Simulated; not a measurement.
System: LiCl, space group Fm-3m (No. 225) (cell built by us, not taken from a database).

Starting cell:
```
CELL_PARAMETERS angstrom
0.00000 2.57536 2.57536
2.57536 0.00000 2.57536
2.57536 2.57536 0.00000
ATOMIC_POSITIONS crystal
Li 0.00000 0.00000 0.00000
Cl 0.50000 0.50000 0.50000
```

Method: harmonic phonon frequencies at the irreducible points of a q mesh with atoms at rest in the given cell, q in fractions of the reciprocal cell vectors, no long-range term at q = 0, imaginary frequencies are negative, the first points where there are many; plane waves with PAW datasets. Level: PBE, no spin polarisation.

wave cutoff 420 eV; k mesh 8×8×8; occupations fixed; pressure 0 GPa; phonon method linear response; q mesh 4×4×4.

Predict the phonon frequencies at several wave vectors (in fractions of the reciprocal vectors of the given cell).

No frequency is imaginary, so the structure is stable to these displacements at the wave vectors computed. The highest mode among the wave vectors computed lies at 387.4 cm⁻¹, at (0 0 −0.5) (at the zone centre itself the field of polar modes is left out).

```tsv
at	frequency (cm⁻¹)
(0 0 0)	0.0
(0 0 0)	0.0
(0 0 0)	0.0
(0 0 0)	166.8
(0 0 0)	166.8
(0 0 0)	166.8
(0 0 0.25)	73.9
(0 0 0.25)	73.9
(0 0 0.25)	142.1
(0 0 0.25)	175.8
(0 0 0.25)	175.8
(0 0 0.25)	385.0
(0 0 -0.5)	102.5
(0 0 -0.5)	102.5
(0 0 -0.5)	185.1
(0 0 -0.5)	185.1
(0 0 -0.5)	201.5
(0 0 -0.5)	387.4
(0 0.25 0.25)	95.2
(0 0.25 0.25)	95.2
(0 0.25 0.25)	141.4
(0 0.25 0.25)	175.5
(0 0.25 0.25)	175.5
(0 0.25 0.25)	310.9
(0 0.25 -0.5)	118.8
(0 0.25 -0.5)	141.6
(0 0.25 -0.5)	180.8
(0 0.25 -0.5)	180.9
(0 0.25 -0.5)	194.8
(0 0.25 -0.5)	289.5
(0 0.25 -0.25)	101.8
(0 0.25 -0.25)	140.2
(0 0.25 -0.25)	174.1
(0 0.25 -0.25)	182.4
(0 0.25 -0.25)	188.6
(0 0.25 -0.25)	330.2
(0 -0.5 -0.5)	127.1
(0 -0.5 -0.5)	127.1
(0 -0.5 -0.5)	180.4
(0 -0.5 -0.5)	180.4
(0 -0.5 -0.5)	190.4
(0 -0.5 -0.5)	209.3
(0.25 -0.5 -0.25)	144.1
(0.25 -0.5 -0.25)	166.8
(0.25 -0.5 -0.25)	166.8
(0.25 -0.5 -0.25)	197.0
(0.25 -0.5 -0.25)	197.0
(0.25 -0.5 -0.25)	235.8
```

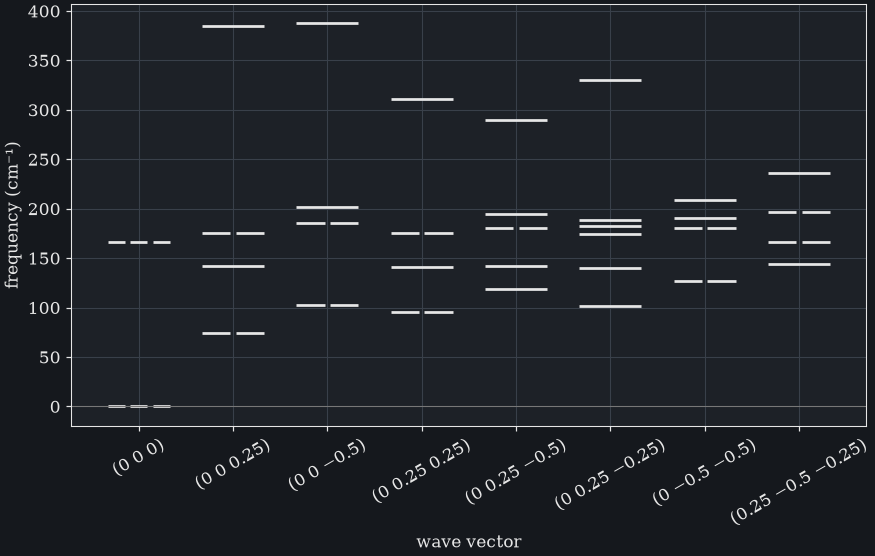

Imaginary frequencies are drawn as negative.

Run time: the PBE phonon run behind this took 4.1 min (wall time) on one thread of Intel Xeon at 2.5 GHz (Skylake/Cascade Lake), with a peak memory of 0.69 GiB. The command was `dft run input.yaml --threads 1 --pin off --max-ram 2560MiB --backend cpu --events-out ev --progress --plain --runs-dir out`. The host was shared, so the time is rough. The program was a development build.
